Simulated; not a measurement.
# GeSi: GW calculation

- system: GeSi (R-3m, 4 atoms in the cell)
- method: G0W0 on PBE, plane waves, PAW, no spin polarisation

The structure was built on a prototype by a generator. The geometry comes from this level: r2SCAN. It belongs to a series of runs on one base structure; here: bands and screening cutoff.

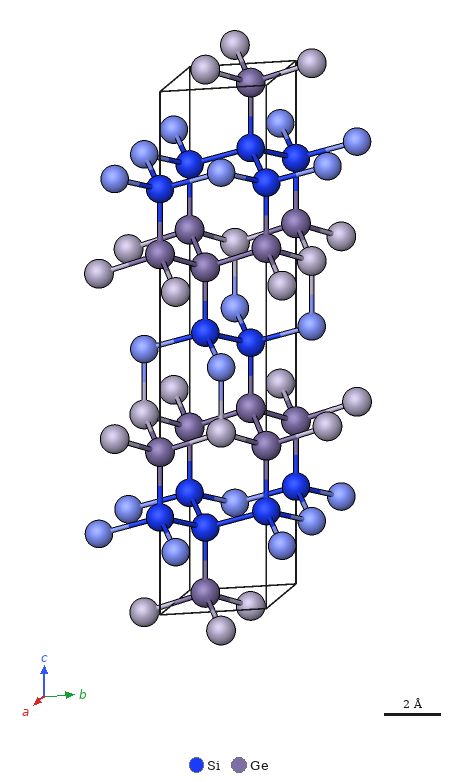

The structure as given in the input (ball-and-stick view of the cell 3 times as large as that of the calculation, set on its symmetry axes, seen slightly off an axis; neighbours outside the cell are drawn fainter). Near neighbours in the crystal (not all of them lie inside the picture): Si has 1 Ge at 2.40 Å and 3 Si at 2.39 Å; Ge has 3 Ge at 2.42 Å and 1 Si at 2.40 Å.

Input:
```yaml
crystal:
  lattice:
    - [1.9627184945, 1.1331760511, 6.4105976063]
    - [-1.9627184945, 1.1331760511, 6.4105976063]
    - [0.0, -2.2663521023, 6.4105976063]
  atoms:
    - { symbol: Si, position: [0.1861189418, 0.1861189418, 0.1861189418] }
    - { symbol: Ge, position: [0.6889769731, 0.6889769731, 0.6889769731] }
    - { symbol: Si, position: [0.8138810582, 0.8138810582, 0.8138810582] }
    - { symbol: Ge, position: [0.3110230269, 0.3110230269, 0.3110230269] }
kpoints:
  mp_grid: { grid: [4, 4, 4] }
hamiltonian:
  xc: pbe
scf:
  occupations: { method: fixed }
gw:
  n_empty_bands: 138
  ecut_chi: 80
  qp_bands: [v2, c2]
  qp_kpoints: band_edges
  screening: { model: contour_deformation }
```

Launched with:
```bash
dft run input.yaml --threads 2 --pin off --max-ram 3686MiB --backend cpu --events-out ev --progress --plain --runs-dir out
```

What the program printed:
```
Engine: dft, aarch64-unknown-linux-gnu
Pseudopotentials: kind: paw
Pseudopotential: Si, paw, valence charge 4, recommended cutoff 420 eV (normal), Si.paw
Pseudopotential: Ge, paw, valence charge 14, recommended cutoff 420 eV (normal), Ge.paw
Functional definition: PBE
  parameter kappa = 0.804
  parameter beta = 0.06672455060314922
  exchange = pbe_x(kappa = kappa, mu = beta*pi^2/3)
  correlation = pbe_c(beta = beta)
Crystal: 4 atoms, lattice volume = 85.547 Å³
Basis set: ecut = 420 eV, 1701 PW (Γ)
Bands: 22, of which v1, the nominal top of the filled ones, is band 18 counted from 1 (17 counted from 0)
Symmetry: 12 space group operations
Space group: R-3m (ITA 166), of the structure as read, at distance tolerance 4.4e-5 Å
k-points: 13 of 64
Non-local potential: Si, projectors of the file, l = 0: 2, l = 1: 2, l = 2: 2
Non-local potential: Ge, projectors of the file, l = 0: 2, l = 1: 2, l = 2: 3, l = 3: 1
PAW form: soft (Blöchl's): semilocal exchange-correlation on the pseudo side does not see the compensation charge
PAW one-centre angular grid: Si, 110 points (default); XC on 64 Gauss nodes
PAW one-centre angular grid: Ge, 590 points (default); XC on 64 Gauss nodes
Initial density: superposition of atomic densities (neutral atoms: chi_scale 0, normalization atom), corrected by the library's trained network
Initial wavefunctions: pseudopotential atomic-orbital guess
Functional: x = pbe(κ = 0.804, μ = 0.2195149727645171), c = pbe(β = 0.06672455060314922)
SCF iter   1: F=—  HF=-9861.262293 eV  |F-HF|=—  |Δ(HF+E_count)|=         —  Δρ=1.74e-3  dr2=2.27e-3  ethr=1.77e-3  ⟨swp⟩=4.2  Hψ=1176  notcnv=0  defer=23
preconditioner: auto → Resta (q_TF=auto, 2.362 Å⁻¹)  ε∞=5.0  [insulator: Δε(μ)=0.513 eV  Ē_g=8.068 eV  n_scr=22 (ndim 8)  ℏωp=16.1 eV  f_vac=0.005  ε∞_Penn≈5.0]
SCF iter   2: F=—  HF=-9861.261418 eV  |F-HF|=—  |Δ(HF+E_count)|=   8.75e-4  Δρ=9.94e-4  dr2=7.58e-4  ethr=6.32e-6  ⟨swp⟩=2.0  Hψ=649  notcnv=0  defer=26
SCF iter   3: F=—  HF=-9861.261349 eV  |F-HF|=—  |Δ(HF+E_count)|=   6.92e-5  Δρ=4.72e-4  dr2=2.00e-4  ethr=2.10e-6  ⟨swp⟩=2.0  Hψ=515  notcnv=0  defer=25
SCF iter   4: F=—  HF=-9861.261336 eV  |F-HF|=—  |Δ(HF+E_count)|=   1.32e-5  Δρ=1.52e-4  dr2=1.45e-5  ethr=5.55e-7  ⟨swp⟩=2.7  Hψ=453  notcnv=0  defer=20
SCF iter   5: F=—  HF=-9861.261329 eV  |F-HF|=—  |Δ(HF+E_count)|=   6.86e-6  Δρ=2.60e-5  dr2=6.88e-7  ethr=4.03e-8  ⟨swp⟩=2.0  Hψ=520  notcnv=0  defer=3
SCF iter   6: F=—  HF=-9861.261330 eV  |F-HF|=—  |Δ(HF+E_count)|=   9.61e-7  Δρ=1.34e-5  dr2=8.72e-8  ethr=2.78e-10  ⟨swp⟩=5.8  Hψ=1083  notcnv=0
SCF iter   7: F=-9861.261330 eV  HF=-9861.261330 eV  |F-HF|=2.03e-8  |Δ(HF+E_count)|=   3.10e-8  Δρ=4.53e-6  dr2=9.62e-9  ethr=2.42e-10  ⟨swp⟩=2.0  Hψ=572  notcnv=0
SCF 1 converged in 7 iterations: F = -9861.261330 eV  dr2 = 9.62e-9
  greatest PAW one-centre occupation: 0.998 electrons in one spin orbital (limit 2), on the Ge atom at site 3 (counted from 0), in its partial waves of l = 2
```

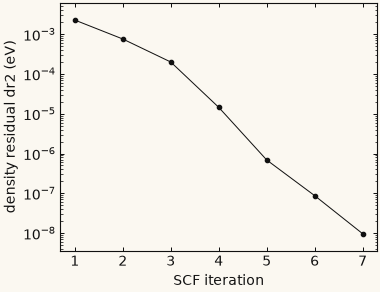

Convergence of the self-consistent field: density residual dr2 against the SCF iteration. The residual falls at every step.

```
NSCF: frozen V_eff on 13 k-points
G₀W₀ screening: q 1/13
G₀W₀ screening: q 2/13 (q-point 5)
G₀W₀ screening: q 3/13 (q-point 2)
G₀W₀ screening: q 4/13
G₀W₀ screening: q 5/13 (q-point 6)
G₀W₀ screening: q 6/13 (q-point 9)
G₀W₀ screening: q 7/13 (q-point 10)
G₀W₀ screening: q 8/13 (q-point 11)
G₀W₀ screening: q 9/13 (q-point 12)
G₀W₀ screening: q 10/13 (q-point 3)
G₀W₀ screening: q 11/13 (q-point 7)
G₀W₀ screening: q 12/13 (q-point 8)
G₀W₀ screening: q 13/13
G₀W₀ self-energy: k 1/9
G₀W₀ self-energy: k 2/9
G₀W₀ self-energy: k 3/9
G₀W₀ self-energy: k 4/9
G₀W₀ self-energy: k 5/9
G₀W₀ self-energy: k 6/9
G₀W₀ self-energy: k 7/9
G₀W₀ self-energy: k 8/9
G₀W₀ self-energy: k 9/9
NSCF: frozen V_eff on 1 k-points
NSCF: frozen V_eff on 1 k-points
NSCF: frozen V_eff on 1 k-points
SCF converged after 7 iterations
Free energy (F): -9861.261330 eV
Harris-Foulkes:  -9861.261330 eV  (|F-HF|=2.03e-8)
Internal energy: -9861.261330 eV  (E = F + TS)
E sigma→0 (E₀):  -9861.261330 eV
Fermi energy:    7.569579 eV
--- Per-component energies (eV) ---
  E_band       = -303.351905
  E_kinetic    = 304.218921
  E_local      = -6116.390842  (includes V_loc(G=0)·N_el)
  E_nonlocal   = 889.768540
  E_hartree    = 2737.380588
  E_xc         = -261.526196
  E_vxc        = -222.793523  (∫ρ·V_xc dr)
  E_paw        = -5066.394242  (= ΣΔE_a)
  E_vpaw       = -632.925624  (= ΣTr[D̂ρ^β])
  E_aug_tail   = 0.000802  (compensation charges beyond the density's cutoff)
  E_ewald      = -2348.318900
  E_smearing   = -0.000000  (= −TS)
  E_closure    = -0.000000  (closes the sum)
  Σ components = -9861.261330   (vs F -9861.261330, Δ=0.00e0)
--- Band table (eV; the first three rows and the last of 13) ---
  k-point 0: bands = ["-17.0308", "-17.0308", "-16.9506", "-16.9506", "-16.8817", "-16.8814", "-16.7569", "-16.7569", "-16.7203", "-16.7203", "-4.9567", "-2.6241", "0.1666", "6.0560", "6.0560", "7.4527", "7.5696", "7.5696", "8.0727", "9.2252", "9.8664", "9.8664"]
  k-point 1: bands = ["-17.0402", "-17.0272", "-16.9438", "-16.9171", "-16.9011", "-16.8521", "-16.7903", "-16.7778", "-16.7209", "-16.7031", "-4.2399", "-2.0479", "0.3221", "3.3711", "3.8362", "5.3735", "6.0693", "6.1843", "9.0101", "9.6957", "10.5970", "11.8577"]
  k-point 2: bands = ["-17.0438", "-16.9999", "-16.9622", "-16.9330", "-16.8824", "-16.8218", "-16.7925", "-16.7846", "-16.7522", "-16.6949", "-2.5265", "-2.1063", "0.4997", "0.7325", "3.7609", "3.8854", "4.9483", "5.3623", "8.5690", "9.3407", "11.6582", "12.1016"]
  k-point 12: bands = ["-17.0308", "-17.0308", "-16.9506", "-16.9506", "-16.8818", "-16.8811", "-16.7569", "-16.7569", "-16.7203", "-16.7203", "-4.4665", "-3.7875", "2.8989", "3.4026", "6.3027", "6.3027", "6.9628", "6.9628", "8.7660", "8.8846", "10.5705", "10.5705"]
--- G₀W₀: contour deformation, 7 samples at zero and on the imaginary axis and 1 off it, 64 q-points, 138 empty bands' worth ---
  eigenvalues of the whole cell's RPA ε∞ on this k-mesh (on a slab, of 1 + 4πα/V) = 30.0545, 49.9655, 49.9655; static W/v taken at q = 0 is 0.019218
  gw.qp_kpoints: band_edges: 9 of 13 stored k-points solved, in 1 pass; an edge of the gap read off the rows below is read off those points alone
    valence top: of the k-points left out ik 10 came nearest to being solved in a further pass, in band 18 (counted from 1, as in the quasiparticle table): it holds the edge there only if its correction is more favourable than any solved in that band by at least 0.903 eV; those differ by 0.095 eV
    conduction bottom: of the k-points left out ik 10 came nearest to being solved in a further pass, in band 19 (counted from 1, as in the quasiparticle table): it holds the edge there only if its correction is more favourable than any solved in that band by at least 0.586 eV; those differ by 0.305 eV
    ik  band        ε_KS         Σx   Σc(E_QP)       V_xc       Z   E_QP_lin       E_QP  E_QP is
     0    17      7.5696   -15.4485     1.0977   -14.0833  0.7590     7.2982     7.3022  root
     0    18      7.5696   -15.4485     1.0977   -14.0833  0.7590     7.2982     7.3022  root
     0    19      8.0727    -9.7650    -3.7342   -13.8548  0.7624     8.4377     8.4283  root
     0    20      9.2252   -10.2049    -4.2753   -14.9018  0.7469     9.6658     9.6467  root
     2    17      4.9483   -14.8242     2.0927   -12.3851  0.7249     4.5931     4.6020  root
     2    18      5.3623   -15.2496     1.9096   -12.9775  0.7382     4.9894     4.9999  root
     2    19      8.5690    -6.0761    -4.0251   -10.1962  0.7554     8.6644     8.6640  root
     2    20      9.3407    -7.7894    -3.9259   -11.7841  0.7646     9.4096     9.4094  root
     3    17      6.6335   -14.7453     1.0823   -13.4006  0.7529     6.3675     6.3712  root
     3    18      6.6990   -15.1318     1.3151   -13.5225  0.7519     6.3995     6.4047  root
     3    19      8.7701    -9.1481    -3.7174   -13.1206  0.7626     9.0287     9.0251  root
     3    20      8.8873    -6.6394    -4.0536   -10.7967  0.7540     8.9915     8.9910  root
     6    17      6.1461   -14.9182     1.3429   -13.2867  0.7478     5.8524     5.8574  root
     6    18      6.1959   -15.2610     1.5697   -13.3718  0.7463     5.8696     5.8764  root
     6    19      8.1245    -6.7887    -3.7730   -10.6142  0.7655     8.1770     8.1769  root
     6    20      8.1866    -6.8257    -3.6127   -10.4432  0.7690     8.1915     8.1915  root
     7    17      7.2710   -15.2783     1.1573   -13.8491  0.7567     6.9949     6.9990  root
     7    18      7.2710   -15.2783     1.1573   -13.8491  0.7567     6.9949     6.9990  root
     7    19      8.4257    -8.9729    -3.8675   -13.0967  0.7579     8.6855     8.6818  root
     7    20      9.3186    -9.1630    -4.1979   -13.7031  0.7506     9.6695     9.6609  root
     8    17      5.5026   -14.6621     1.5769   -12.7624  0.7408     5.1725     5.1797  root
     8    18      6.1477   -15.2462     1.5795   -13.3402  0.7468     5.8140     5.8213  root
     8    19      8.4621    -7.0238    -3.7287   -10.8297  0.7608     8.5395     8.5393  root
     8    20      9.7365    -7.2925    -4.2085   -11.6602  0.7525     9.8969     9.8957  root
     9    17      4.9879   -14.7138     1.6644   -12.7546  0.7342     4.6877     4.6931  root
     9    18      5.8441   -15.1544     1.6955   -13.1243  0.7426     5.5014     5.5095  root
     9    19      8.2756    -6.3752    -3.8692   -10.2950  0.7616     8.3262     8.3261  root
     9    20      9.3320    -8.7846    -3.8966   -12.8821  0.7566     9.5350     9.5330  root
    11    17      5.1554   -14.8255     1.7805   -12.7065  0.7360     4.8083     4.8169  root
    11    18      5.1586   -14.8143     1.7764   -12.6990  0.7354     4.8111     4.8197  root
    11    19      8.8783    -7.0629    -3.7728   -10.9076  0.7641     8.9503     8.9501  root
    11    20      8.9673    -7.1198    -3.7964   -10.9770  0.7631     9.0282     9.0280  root
    12    17      6.9628   -15.3721     1.2915   -13.7927  0.7550     6.6701     6.6750  root
    12    18      6.9628   -15.3721     1.2915   -13.7927  0.7550     6.6701     6.6750  root
    12    19      8.7660    -7.9310    -4.1265   -12.2830  0.7478     8.9942     8.9914  root
    12    20      8.8846    -9.8120    -3.9277   -14.0778  0.7633     9.2308     9.2227  root
```

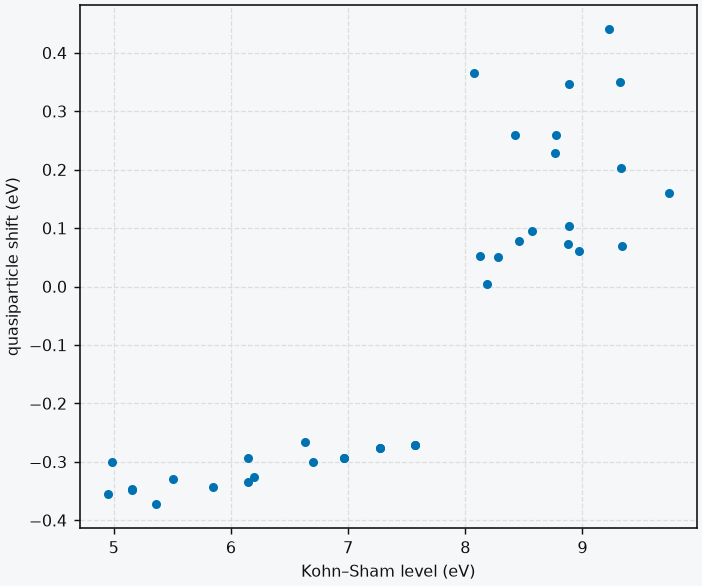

Quasiparticle corrections (linearised) against the Kohn–Sham levels, for the bands and k-points computed. On this mesh the gap goes from 0.50 to 0.87 eV.

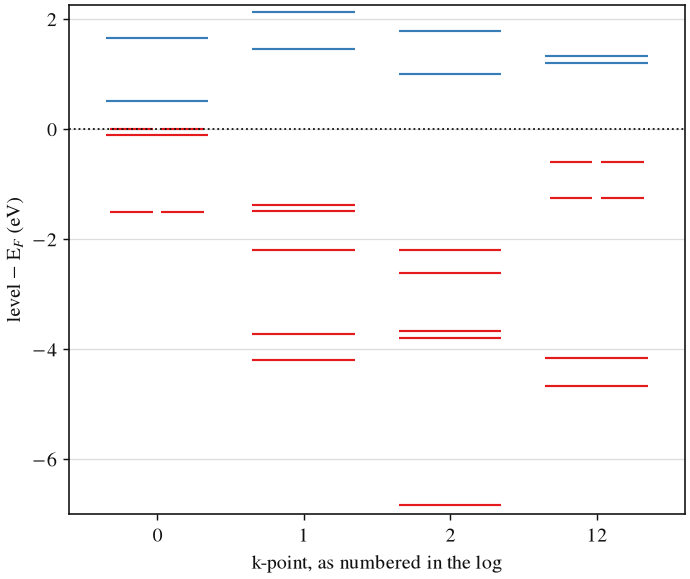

Kohn–Sham levels near the Fermi level (dotted) at the few k-points that the log prints; levels within 0.02 eV of each other stand side by side. Among these points the highest filled and lowest empty levels are 0.50 eV apart, which is the gap on the mesh.

Key numbers:

```tsv
quantity	value
outcome	converged
space group (tolerance 0.01 Å)	R-3m (166)
electrons treated	36
free energy	−9861.2613 eV
Fermi energy	7.570 eV
gap on the k-point mesh	0.50 eV
quasiparticle gap on the mesh	0.87 eV
hardware	2 threads of Arm Neoverse V1, 24 GiB of memory available, shared host
wall time	66 s (CPU time 2.2 min)
peak memory	0.44 GiB
```

Remarks:

The GW levels are not extrapolated in basis or mesh.
